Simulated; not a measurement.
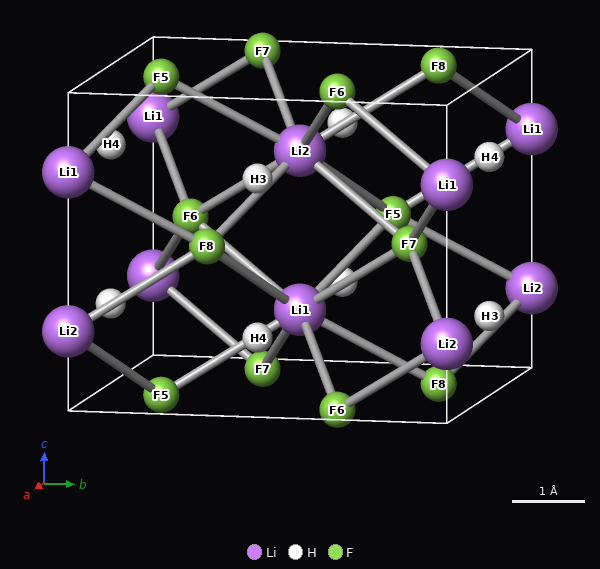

The input geometry (ball-and-stick view of the cell 2 times as large as that of the calculation, set on its symmetry axes, seen slightly off an axis; atoms are numbered from 1 in the order of the input).

## LiHF$_{2}$: geometry relaxation (part 1 of 3)

The run: geometry relaxation of LiHF$_{2}$ (I4/mcm, 8 atoms in the cell). Method and program: DFT, PBEsol, plane waves, PAW, no spin polarisation.

The structure was built on a prototype by a generator; it need not be a known phase. Figures and captions count atoms from 1; the log counts them from 0 in places.

## Input
```yaml
crystal:
  lattice:
    - [-2.69783826, 2.69783826, 2.23630767]
    - [2.69783826, -2.69783826, 2.23630767]
    - [2.69783826, 2.69783826, -2.23630767]
  atoms:
    - { symbol: Li, position: [0.75, 0.75, 0.0] }
    - { symbol: Li, position: [0.25, 0.25, 0.0] }
    - { symbol: H, position: [0.25, 0.75, 0.5] }
    - { symbol: H, position: [0.75, 0.25, 0.5] }
    - { symbol: F, position: [0.17225884, 0.67225884, 0.84451768] }
    - { symbol: F, position: [0.67225884, 0.82774116, 0.5] }
    - { symbol: F, position: [0.32774116, 0.17225884, 0.5] }
    - { symbol: F, position: [0.82774116, 0.32774116, 0.15548232] }
kpoints:
  mp_grid: { grid: [6, 6, 6] }
hamiltonian:
  xc: pbesol
scf:
  occupations: { method: fermi_dirac, width: 0.03 }
relax:
  f_tol: 0.01
  cell: {}
  max_steps: 120
output:
  write_density: true
  write_potential: true
  elf: true
  volumetric_format: npy
```

Launched with:
```bash
dft run input.yaml --threads 4 --pin off --max-ram 4608MiB --backend cpu --events-out ev --progress --plain --runs-dir out
```

## The program's output
```
Engine: dft, aarch64-unknown-linux-gnu
Pseudopotentials: kind: paw
Pseudopotential: Li, paw, valence charge 3, recommended cutoff 420 eV (normal), Li.paw
Pseudopotential: H, paw, valence charge 1, recommended cutoff 420 eV (normal), H.paw
Pseudopotential: F, paw, valence charge 7, recommended cutoff 420 eV (normal), F.paw
Functional definition: PBEsol
  exchange = pbesol_x
  correlation = pbesol_c
Crystal: 8 atoms, lattice volume = 65.106 Å³
Basis set: ecut = 420 eV, 1287 PW (Γ), exchange–correlation on 60×60×60 points (8 copies of the dense FFT grid, shifted against one another)
Bands: 26, of which v1, the nominal top of the filled ones, is band 18 counted from 1 (17 counted from 0)
Symmetry: 16 space group operations
Space group: I4/mcm (ITA 140), of the structure as read, at distance tolerance 4.0e-5 Å
k-points: 30 of 216
Non-local potential: Li, projectors of the file, l = 0: 3, l = 1: 2, l = 2: 1
Non-local potential: H, projectors of the file, l = 0: 2, l = 1: 1
Non-local potential: F, projectors of the file, l = 0: 2, l = 1: 2, l = 2: 1
PAW form: soft (Blöchl's): semilocal exchange-correlation on the pseudo side does not see the compensation charge
PAW frozen core: F, regenerated for the run's functional, and the local potential with it (the file was generated under x = pbe(κ = 0.804, μ = 0.2195149727645171), c = pbe(β = 0.06672455060314922))
PAW one-centre angular grid: Li, 110 points (default); XC on 64 Gauss nodes
PAW one-centre angular grid: H, 110 points (default); XC on 64 Gauss nodes
PAW one-centre angular grid: F, 110 points (default); XC on 64 Gauss nodes
Initial density: superposition of atomic densities (neutral atoms: chi_scale 0, normalization atom), corrected by the library's trained network
Initial wavefunctions: pseudopotential atomic-orbital guess
Functional: x = pbesol(κ = 0.804, μ = 0.12345679012345678), c = pbesol(β = 0.046)
SCF iter   1: F=—  HF=-3640.836994 eV  |F-HF|=—  |Δ(HF+E_count)|=         —  Δρ=1.59e-2  dr2=1.08e-1  ethr=1.77e-3  ⟨swp⟩=6.1  Hψ=3370  notcnv=0  defer=2
preconditioner: auto → none  [insulator: Δε(μ)=4.135 eV  Ē_g=17.219 eV  σ=0.030 eV  W_gap=1.00  n_scr=16 (ndim 8)  ℏωp=26.0 eV  f_vac=0.000  D(μ)=0.00/eV (n_scr^D=0)  ε∞_Penn≈3.3]
SCF iter   2: F=—  HF=-3640.810138 eV  |F-HF|=—  |Δ(HF+E_count)|=   2.69e-2  Δρ=3.68e-3  dr2=7.89e-3  ethr=2.99e-4  ⟨swp⟩=3.0  Hψ=1604  notcnv=0  defer=97
SCF iter   3: F=—  HF=-3640.809584 eV  |F-HF|=—  |Δ(HF+E_count)|=   5.54e-4  Δρ=1.09e-3  dr2=6.23e-4  ethr=2.19e-5  ⟨swp⟩=3.0  Hψ=1149  notcnv=0  defer=100
SCF iter   4: F=—  HF=-3640.809635 eV  |F-HF|=—  |Δ(HF+E_count)|=   5.14e-5  Δρ=1.04e-4  dr2=3.23e-6  ethr=1.73e-6  ⟨swp⟩=1.6  Hψ=889  notcnv=0  defer=100
SCF iter   5: F=—  HF=-3640.809627 eV  |F-HF|=—  |Δ(HF+E_count)|=   8.68e-6  Δρ=1.41e-5  dr2=4.51e-8  ethr=8.99e-9  ⟨swp⟩=2.6  Hψ=1206  notcnv=0  defer=100
SCF iter   6: F=-3640.809627 eV  HF=-3640.809627 eV  |F-HF|=6.92e-10  |Δ(HF+E_count)|=   4.21e-8  Δρ=2.70e-6  dr2=3.07e-9  ethr=1.25e-10  ⟨swp⟩=4.0  Hψ=3537  notcnv=0
SCF 1 converged in 6 iterations: F = -3640.809627 eV  dr2 = 3.07e-9
  greatest PAW one-centre occupation: 0.999 electrons in one spin orbital (limit 2), on the Li atom at site 1 (counted from 0), in its partial waves of l = 0
relax step   1: F+E_penalty+E_count = -3640.80962670 eV  Δ(F+E_penalty+E_count) = +0.000e0 eV  max|allowed force component| = 1.209e0 eV/Å  Δτ_max = 0.0000 Å  P = -15.431 GPa  Ω = 65.106 Å³  (6 SCF iters, dr2 threshold 1.00e-7 eV, accepted)
Crystal: 8 atoms, lattice volume = 59.353 Å³
Basis set: ecut = 420 eV, 1183 PW (Γ), exchange–correlation on 60×60×60 points (8 copies of the dense FFT grid, shifted against one another)
Initial density: handed on by an earlier stage of this run
Initial wavefunctions: those handed on with the density
iter 1 solved again at ethr=1.85e-4 eV; its pass at ethr=3.10e-3 eV (dr2=6.65e-2 eV) is discarded
SCF iter   1: F=—  HF=-3641.912461 eV  |F-HF|=—  |Δ(HF+E_count)|=         —  Δρ=2.24e-2  dr2=6.67e-2  ethr=1.85e-4  ⟨swp⟩=1.8  Hψ=4104  notcnv=0
preconditioner: auto → none  [insulator: Δε(μ)=5.401 eV  Ē_g=18.386 eV  σ=0.030 eV  W_gap=1.00  n_scr=16 (ndim 8)  ℏωp=27.3 eV  f_vac=0.000  D(μ)=0.00/eV (n_scr^D=0)  ε∞_Penn≈3.2]
SCF iter   2: F=—  HF=-3641.902506 eV  |F-HF|=—  |Δ(HF+E_count)|=   9.95e-3  Δρ=8.79e-3  dr2=6.41e-3  ethr=1.85e-4  ⟨swp⟩=3.1  Hψ=1460  notcnv=0
SCF iter   3: F=—  HF=-3641.904675 eV  |F-HF|=—  |Δ(HF+E_count)|=   2.17e-3  Δρ=2.06e-3  dr2=3.53e-4  ethr=1.78e-5  ⟨swp⟩=3.0  Hψ=1412  notcnv=0
SCF iter   4: F=—  HF=-3641.904956 eV  |F-HF|=—  |Δ(HF+E_count)|=   2.81e-4  Δρ=1.23e-4  dr2=3.05e-6  ethr=9.81e-7  ⟨swp⟩=2.2  Hψ=1284  notcnv=0
iter 5 did not close the SCF: its close was put off for the readings that it lacked (scf_convergence_deferred on its scf_iter line)
SCF iter   5: F=-3641.904959 eV  HF=-3641.904959 eV  |F-HF|=4.45e-9  |Δ(HF+E_count)|=   2.18e-6  Δρ=1.14e-5  dr2=3.53e-8  ethr=8.48e-9  ⟨swp⟩=2.9  Hψ=1334  notcnv=0
SCF iter   6: F=-3641.904959 eV  HF=-3641.904959 eV  |F-HF|=4.89e-10  |Δ(HF+E_count)|=   1.30e-8  Δρ=1.65e-6  dr2=1.29e-9  ethr=9.80e-11  ⟨swp⟩=4.0  Hψ=3658  notcnv=0
SCF 2 converged in 6 iterations: F = -3641.904959 eV  dr2 = 1.29e-9
relax step   2: F+E_penalty+E_count = -3641.90495858 eV  Δ(F+E_penalty+E_count) = -1.095e0 eV  max|allowed force component| = 2.350e-2 eV/Å  Δτ_max = 0.1339 Å  P = -8.244 GPa  Ω = 59.353 Å³  energy of the carried Pulay correction = +3.146e-2 eV  (6 SCF iters, dr2 threshold 8.00e-7 eV, accepted)
Crystal: 8 atoms, lattice volume = 54.107 Å³
Basis set: ecut = 420 eV, 1035 PW (Γ), exchange–correlation on 60×60×60 points (8 copies of the dense FFT grid, shifted against one another)
iter 1 solved again at ethr=6.78e-5 eV; its pass at ethr=3.10e-3 eV (dr2=2.44e-2 eV) is discarded
SCF iter   1: F=—  HF=-3642.097110 eV  |F-HF|=—  |Δ(HF+E_count)|=         —  Δρ=8.53e-3  dr2=2.41e-2  ethr=6.78e-5  ⟨swp⟩=2.0  Hψ=4049  notcnv=0
preconditioner: auto → none  [insulator: Δε(μ)=6.247 eV  Ē_g=19.244 eV  σ=0.030 eV  W_gap=1.00  n_scr=16 (ndim 8)  ℏωp=28.6 eV  f_vac=0.000  D(μ)=0.00/eV (n_scr^D=0)  ε∞_Penn≈3.2]
SCF iter   2: F=—  HF=-3642.089655 eV  |F-HF|=—  |Δ(HF+E_count)|=   7.46e-3  Δρ=2.43e-3  dr2=2.28e-3  ethr=6.69e-5  ⟨swp⟩=2.6  Hψ=1391  notcnv=0
SCF iter   3: F=—  HF=-3642.089309 eV  |F-HF|=—  |Δ(HF+E_count)|=   3.47e-4  Δρ=4.86e-4  dr2=6.72e-5  ethr=6.32e-6  ⟨swp⟩=2.8  Hψ=1377  notcnv=0
SCF iter   4: F=—  HF=-3642.089312 eV  |F-HF|=—  |Δ(HF+E_count)|=   3.07e-6  Δρ=8.58e-5  dr2=1.41e-6  ethr=1.87e-7  ⟨swp⟩=2.0  Hψ=1261  notcnv=0
iter 5 did not close the SCF: its close was put off for the readings that it lacked (scf_convergence_deferred on its scf_iter line)
SCF iter   5: F=-3642.089313 eV  HF=-3642.089313 eV  |F-HF|=1.09e-9  |Δ(HF+E_count)|=   1.60e-6  Δρ=1.20e-5  dr2=6.04e-8  ethr=3.91e-9  ⟨swp⟩=2.9  Hψ=1395  notcnv=0
SCF iter   6: F=-3642.089313 eV  HF=-3642.089313 eV  |F-HF|=3.48e-10  |Δ(HF+E_count)|=   1.75e-8  Δρ=1.79e-6  dr2=1.27e-9  ethr=1.68e-10  ⟨swp⟩=4.2  Hψ=3665  notcnv=0
SCF 3 converged in 6 iterations: F = -3642.089313 eV  dr2 = 1.27e-9
relax step   3: F+E_penalty+E_count = -3642.08931321 eV  Δ(F+E_penalty+E_count) = -1.844e-1 eV  max|allowed force component| = 3.327e-1 eV/Å  Δτ_max = 0.0116 Å  P = -0.224 GPa  Ω = 54.107 Å³  energy of the carried Pulay correction = +6.280e-2 eV  (6 SCF iters, dr2 threshold 8.00e-7 eV, accepted)
Crystal: 8 atoms, lattice volume = 52.595 Å³
Basis set: ecut = 420 eV, 1027 PW (Γ), exchange–correlation on 60×60×60 points (8 copies of the dense FFT grid, shifted against one another)
iter 1 solved again at ethr=2.24e-5 eV; its pass at ethr=3.10e-3 eV (dr2=8.08e-3 eV) is discarded
SCF iter   1: F=—  HF=-3642.127175 eV  |F-HF|=—  |Δ(HF+E_count)|=         —  Δρ=6.24e-3  dr2=8.08e-3  ethr=2.24e-5  ⟨swp⟩=1.9  Hψ=4021  notcnv=0
preconditioner: auto → none  [insulator: Δε(μ)=6.262 eV  Ē_g=19.497 eV  σ=0.030 eV  W_gap=1.00  n_scr=16 (ndim 8)  ℏωp=29.0 eV  f_vac=0.000  D(μ)=0.00/eV (n_scr^D=0)  ε∞_Penn≈3.2]
SCF iter   2: F=—  HF=-3642.124319 eV  |F-HF|=—  |Δ(HF+E_count)|=   2.86e-3  Δρ=2.65e-3  dr2=1.01e-3  ethr=2.24e-5  ⟨swp⟩=3.0  Hψ=1389  notcnv=0
SCF iter   3: F=—  HF=-3642.124081 eV  |F-HF|=—  |Δ(HF+E_count)|=   2.38e-4  Δρ=4.92e-4  dr2=2.45e-5  ethr=2.79e-6  ⟨swp⟩=2.3  Hψ=1210  notcnv=0
SCF iter   4: F=—  HF=-3642.124063 eV  |F-HF|=—  |Δ(HF+E_count)|=   1.86e-5  Δρ=5.44e-5  dr2=7.65e-7  ethr=6.80e-8  ⟨swp⟩=1.2  Hψ=840  notcnv=0
iter 5 did not close the SCF: its close was put off for the readings that it lacked (scf_convergence_deferred on its scf_iter line)
SCF iter   5: F=-3642.124063 eV  HF=-3642.124063 eV  |F-HF|=1.50e-9  |Δ(HF+E_count)|=   9.44e-8  Δρ=1.15e-5  dr2=3.19e-8  ethr=2.13e-9  ⟨swp⟩=2.3  Hψ=1147  notcnv=0
SCF iter   6: F=-3642.124063 eV  HF=-3642.124063 eV  |F-HF|=3.18e-11  |Δ(HF+E_count)|=   4.42e-9  Δρ=9.04e-7  dr2=1.77e-10  ethr=8.85e-11  ⟨swp⟩=4.7  Hψ=3609  notcnv=0
SCF 4 converged in 6 iterations: F = -3642.124063 eV  dr2 = 1.77e-10
  greatest PAW one-centre occupation: 1.000 electrons in one spin orbital (limit 2), on the Li atom at site 1 (counted from 0), in its partial waves of l = 0
relax step   4: F+E_penalty+E_count = -3642.12406276 eV  Δ(F+E_penalty+E_count) = -3.475e-2 eV  max|allowed force component| = 1.200e-1 eV/Å  Δτ_max = 0.0450 Å  P = +0.380 GPa  Ω = 52.595 Å³  energy of the carried Pulay correction = +7.236e-2 eV  (6 SCF iters, dr2 threshold 8.00e-7 eV, accepted)
Crystal: 8 atoms, lattice volume = 53.025 Å³
iter 1 solved again at ethr=1.66e-6 eV; its pass at ethr=3.10e-3 eV (dr2=5.96e-4 eV) is discarded
SCF iter   1: F=—  HF=-3642.125888 eV  |F-HF|=—  |Δ(HF+E_count)|=         —  Δρ=1.76e-3  dr2=5.87e-4  ethr=1.66e-6  ⟨swp⟩=2.0  Hψ=3909  notcnv=0
preconditioner: auto → none  [insulator: Δε(μ)=6.211 eV  Ē_g=19.462 eV  σ=0.030 eV  W_gap=1.00  n_scr=16 (ndim 8)  ℏωp=28.8 eV  f_vac=0.000  D(μ)=0.00/eV (n_scr^D=0)  ε∞_Penn≈3.2]
SCF iter   2: F=—  HF=-3642.125657 eV  |F-HF|=—  |Δ(HF+E_count)|=   2.31e-4  Δρ=7.31e-4  dr2=7.13e-5  ethr=1.63e-6  ⟨swp⟩=2.0  Hψ=1155  notcnv=0
SCF iter   3: F=—  HF=-3642.125642 eV  |F-HF|=—  |Δ(HF+E_count)|=   1.52e-5  Δρ=1.30e-4  dr2=1.67e-6  ethr=1.98e-7  ⟨swp⟩=2.2  Hψ=1231  notcnv=0
iter 4 did not close the SCF: its close was put off for the readings that it lacked (scf_convergence_deferred on its scf_iter line)
SCF iter   4: F=-3642.125642 eV  HF=-3642.125642 eV  |F-HF|=2.06e-8  |Δ(HF+E_count)|=   3.67e-7  Δρ=1.27e-5  dr2=4.25e-8  ethr=4.64e-9  ⟨swp⟩=1.7  Hψ=974  notcnv=0
iter 5 did not close the SCF: its close was put off for the readings that it lacked (scf_convergence_deferred on its scf_iter line)
SCF iter   5: F=-3642.125642 eV  HF=-3642.125642 eV  |F-HF|=2.66e-10  |Δ(HF+E_count)|=   2.95e-9  Δρ=2.90e-6  dr2=1.78e-9  ethr=1.18e-10  ⟨swp⟩=2.2  Hψ=1122  notcnv=0
SCF iter   6: F=-3642.125642 eV  HF=-3642.125642 eV  |F-HF|=4.09e-12  |Δ(HF+E_count)|=  3.94e-10  Δρ=2.37e-7  dr2=1.52e-11  ethr=4.95e-12  ⟨swp⟩=4.0  Hψ=3454  notcnv=0
SCF 5 converged in 6 iterations: F = -3642.125642 eV  dr2 = 1.52e-11
relax step   5: F+E_penalty+E_count = -3642.12564237 eV  Δ(F+E_penalty+E_count) = -1.580e-3 eV  max|allowed force component| = 1.139e-3 eV/Å  Δτ_max = 0.0117 Å  P = +0.071 GPa  Ω = 53.025 Å³  energy of the carried Pulay correction = +6.961e-2 eV  (6 SCF iters, dr2 threshold 8.00e-7 eV, accepted)
Crystal: 8 atoms, lattice volume = 53.066 Å³
iter 1 solved again at ethr=6.34e-9 eV; its pass at ethr=3.10e-3 eV (dr2=2.28e-6 eV) is discarded
SCF iter   1: F=—  HF=-3642.125418 eV  |F-HF|=—  |Δ(HF+E_count)|=         —  Δρ=7.95e-5  dr2=2.01e-6  ethr=6.34e-9  ⟨swp⟩=2.0  Hψ=3662  notcnv=0
preconditioner: auto → none  [insulator: Δε(μ)=6.206 eV  Ē_g=19.446 eV  σ=0.030 eV  W_gap=1.00  n_scr=16 (ndim 8)  ℏωp=28.8 eV  f_vac=0.000  D(μ)=0.00/eV (n_scr^D=0)  ε∞_Penn≈3.2]
SCF iter   2: F=—  HF=-3642.125391 eV  |F-HF|=—  |Δ(HF+E_count)|=   2.66e-5  Δρ=2.21e-5  dr2=1.82e-7  ethr=5.59e-9  ⟨swp⟩=2.9  Hψ=1317  notcnv=0
iter 3 did not close the SCF: its close was put off for the readings that it lacked (scf_convergence_deferred on its scf_iter line)
SCF iter   3: F=-3642.125391 eV  HF=-3642.125391 eV  |F-HF|=3.01e-9  |Δ(HF+E_count)|=   1.96e-8  Δρ=4.61e-6  dr2=5.82e-9  ethr=5.04e-10  ⟨swp⟩=2.0  Hψ=1282  notcnv=0
iter 4 did not close the SCF: its close was put off for the readings that it lacked (scf_convergence_deferred on its scf_iter line)
SCF iter   4: F=-3642.125391 eV  HF=-3642.125391 eV  |F-HF|=1.26e-10  |Δ(HF+E_count)|=   3.42e-9  Δρ=7.91e-7  dr2=1.13e-10  ethr=1.62e-11  ⟨swp⟩=2.1  Hψ=1262  notcnv=0
iter 5 did not close the SCF: its close was put off for the readings that it lacked (scf_convergence_deferred on its scf_iter line)
SCF iter   5: F=-3642.125391 eV  HF=-3642.125391 eV  |F-HF|=4.55e-13  |Δ(HF+E_count)|=  1.39e-10  Δρ=1.14e-7  dr2=5.02e-12  ethr=1.00e-12  ⟨swp⟩=1.0  Hψ=780  notcnv=0
SCF iter   6: F=-3642.125391 eV  HF=-3642.125391 eV  |F-HF|=0.00e0  |Δ(HF+E_count)|=  9.09e-13  Δρ=1.51e-8  dr2=7.65e-14  ethr=1.00e-12  ⟨swp⟩=3.0  Hψ=2760  notcnv=0
SCF 6 converged in 6 iterations: F = -3642.125391 eV  dr2 = 7.65e-14
relax step   6: F+E_penalty+E_count = -3642.12539115 eV  Δ(F+E_penalty+E_count) = +2.512e-4 eV  max|allowed force component| = 5.112e-4 eV/Å  Δτ_max = 0.0000 Å  P = -0.008 GPa  Ω = 53.066 Å³  energy of the carried Pulay correction = +6.935e-2 eV  (6 SCF iters, accepted)
Initial wavefunctions: pseudopotential atomic-orbital guess (no wavefunctions were taken with the density)
iter 1 solved again at ethr=2.88e-7 eV; its pass at ethr=3.10e-3 eV (dr2=1.04e-4 eV) is discarded
SCF iter   1: F=—  HF=-3642.102626 eV  |F-HF|=—  |Δ(HF+E_count)|=         —  Δρ=1.25e-3  dr2=1.10e-4  ethr=2.88e-7  ⟨swp⟩=2.1  Hψ=4932  notcnv=0
preconditioner: auto → none  [insulator: Δε(μ)=6.207 eV  Ē_g=19.446 eV  σ=0.030 eV  W_gap=1.00  n_scr=16 (ndim 8)  ℏωp=28.8 eV  f_vac=0.000  D(μ)=0.00/eV (n_scr^D=0)  ε∞_Penn≈3.2]
SCF iter   2: F=—  HF=-3642.102679 eV  |F-HF|=—  |Δ(HF+E_count)|=   5.34e-5  Δρ=5.33e-4  dr2=1.82e-5  ethr=2.88e-7  ⟨swp⟩=2.3  Hψ=1135  notcnv=0
SCF iter   3: F=—  HF=-3642.102682 eV  |F-HF|=—  |Δ(HF+E_count)|=   2.92e-6  Δρ=9.51e-5  dr2=5.03e-7  ethr=5.07e-8  ⟨swp⟩=2.0  Hψ=1260  notcnv=0
SCF iter   4: F=—  HF=-3642.102686 eV  |F-HF|=—  |Δ(HF+E_count)|=   3.49e-6  Δρ=4.98e-6  dr2=4.43e-9  ethr=1.40e-9  ⟨swp⟩=2.0  Hψ=1260  notcnv=0
iter 5 did not close the SCF: its close was put off for the readings that it lacked (scf_convergence_deferred on its scf_iter line)
SCF iter   5: F=-3642.102686 eV  HF=-3642.102686 eV  |F-HF|=4.09e-12  |Δ(HF+E_count)|=   6.26e-9  Δρ=1.97e-7  dr2=1.12e-11  ethr=1.23e-11  ⟨swp⟩=3.0  Hψ=1353  notcnv=0
SCF iter   6: F=-3642.102686 eV  HF=-3642.102686 eV  |F-HF|=4.55e-13  |Δ(HF+E_count)|=  1.82e-12  Δρ=4.11e-8  dr2=3.93e-13  ethr=1.00e-12  ⟨swp⟩=3.0  Hψ=2760  notcnv=0
SCF 7 converged in 6 iterations: F = -3642.102686 eV  dr2 = 3.93e-13
```

Cost: the PBEsol relaxation behind this (8 atoms in its input) took 9.3 s (wall time) on 4 threads of Arm Neoverse V2, with a peak memory of 0.37 GiB. The host was shared with other jobs. The program was a development build.
